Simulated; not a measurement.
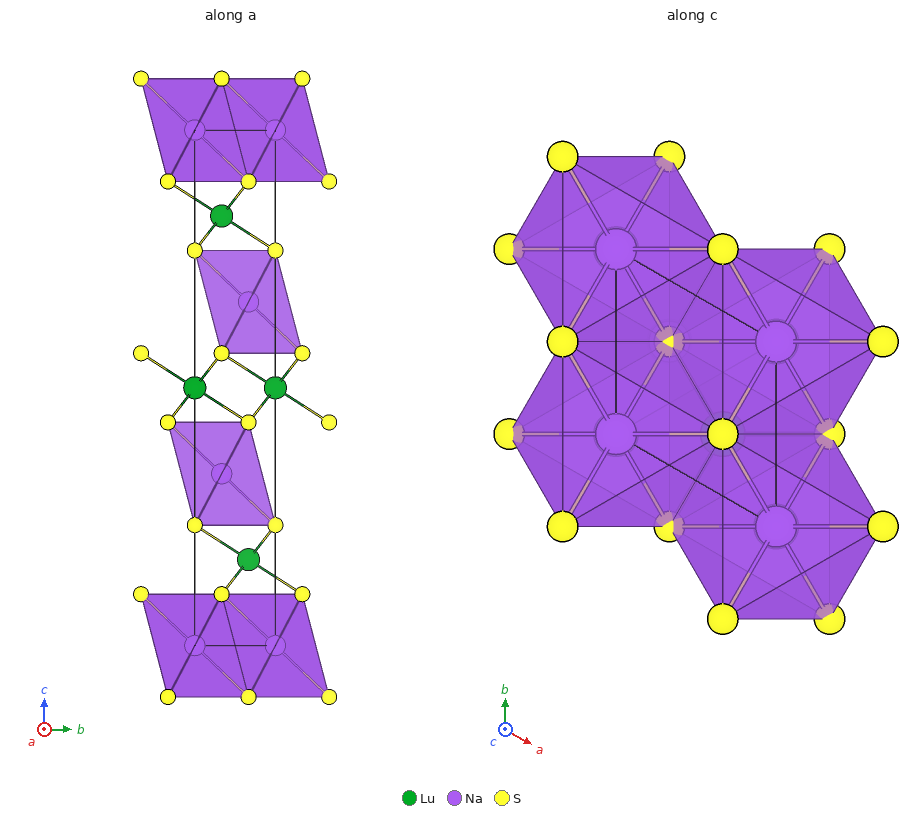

Structure drawing (polyhedral), viewed along the a axis and along the c axis. Lines trace the edges of the conventional unit cell. Some neighbours outside the box are added.

NaLuS$_{2}$, space group R-3m (No. 166), a = 3.68 Å, b = 3.68 Å, c = 20.40 Å, α = 90.00°, β = 90.00°, γ = 120.00°.

Level of theory and settings: DFT, PAW plane waves, PBE, a kinetic-energy cutoff of 420 eV, k-points about 0.25 Å⁻¹ apart, Gaussian smearing of 0.038 eV, no spin polarisation.

Question: Classify it as metallic or gapped, with the value.

Answer: A semiconductor at this level, with a gap of 1.96 eV on the k-mesh (the true edges may lie between mesh points, so the gap can be somewhat smaller).

Question: What is the pressure at this volume?

Answer: The computed pressure is 13.2 GPa (compressed: it would expand). The stress isn't hydrostatic: its largest component is 15.1 GPa in size.

Provenance: a generated cell, made by putting these elements into a known structure type (the compound may or may not exist in this form); not relaxed. It went into a calculation with the program.

At this level of theory the cell isn't at rest (compressed, at 13 GPa and force components up to 2.3 eV/Å), so its distances can differ from those at equilibrium, the more so the softer the solid.

The run behind this (4 atoms in its input) took 63 s on one thread (processor not recorded). The program was a development build.
